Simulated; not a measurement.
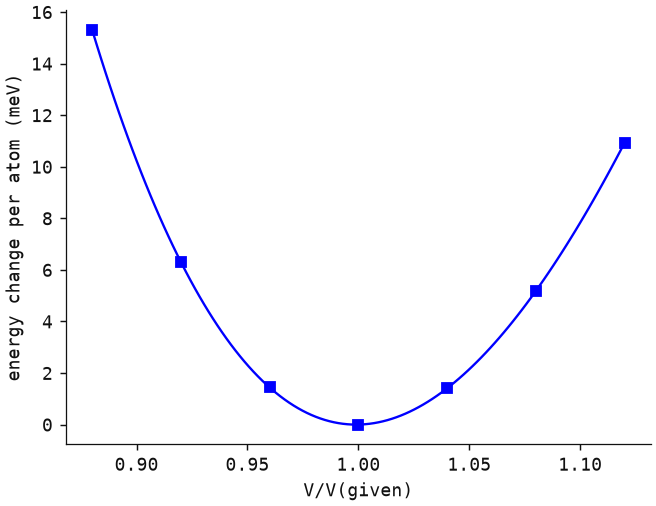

Plotted: energy change per atom against V/V(given) for Na, space group P6/mmm (No. 191).

The given structure:
```cif
data_structure
_symmetry_space_group_name_H-M 'P 1'
_symmetry_Int_Tables_number 1
_cell_length_a 6.0602
_cell_length_b 6.0602
_cell_length_c 3.5805
_cell_angle_alpha 90.000
_cell_angle_beta 90.000
_cell_angle_gamma 120.000
_cell_volume 113.88
loop_
_atom_site_label
_atom_site_type_symbol
_atom_site_fract_x
_atom_site_fract_y
_atom_site_fract_z
_atom_site_occupancy
Na1 Na 0.00000 0.00000 0.00000 1
Na2 Na 0.33333 0.66667 0.50000 1
Na3 Na 0.66667 0.33333 0.50000 1
```

How it was computed, with an electronic-structure code: plane-wave DFT, scalar-relativistic PAW made under PBE with cores redone for the functional, no dispersion; the given relaxed cell is scaled uniformly, energy at zero smearing counts from the unscaled cell, pressure at the given Fermi-Dirac smearing is positive in compression. Level: r2SCAN, no spin polarisation.

| setting | value |
| --- | --- |
| wave cutoff | 500 eV |
| smearing width | 0.1 eV |
| k mesh | 7×7×10 |

V(given) is 37.96 Å³/atom.

This calculation gives: equilibrium volume 37.92 Å³/atom and bulk modulus 7.51 GPa.

Now the level changes from r2SCAN to PBE, each curve being scaled from that level's own relaxed cell. The second calculation uses wave cutoff 420 eV. How do these quantities change?

The equilibrium volume falls from 37.92 to 37.26 Å³/atom (−1.7 %) and the bulk modulus hardly changes (7.51 and 7.59 GPa).

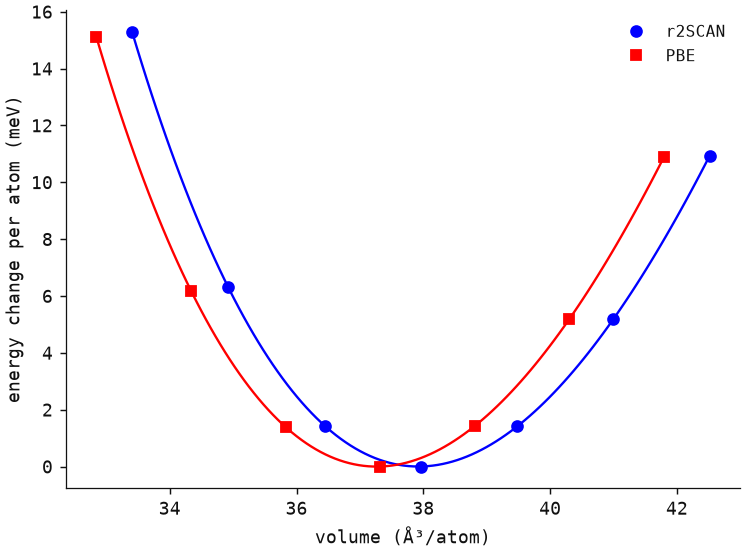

The two results together.

V0 and the bulk modulus come from third-order Birch–Murnaghan fits.

Wall-clock times with 3 atoms in the input: PBE equation of state (7 runs), 5.2 to 6.7 s each; r2SCAN equation of state (7 runs), 14 to 23 s each. They ran on one thread of Intel Xeon Platinum 8259CL (Skylake/Cascade Lake). Launch command: `dft run input.yaml --threads 1 --pin off --max-ram 3584MiB --backend cpu --events-out ev --progress --plain --runs-dir out`. This isn't a like-for-like benchmark. The hosts were shared, so the times are rough. The program was a development build.
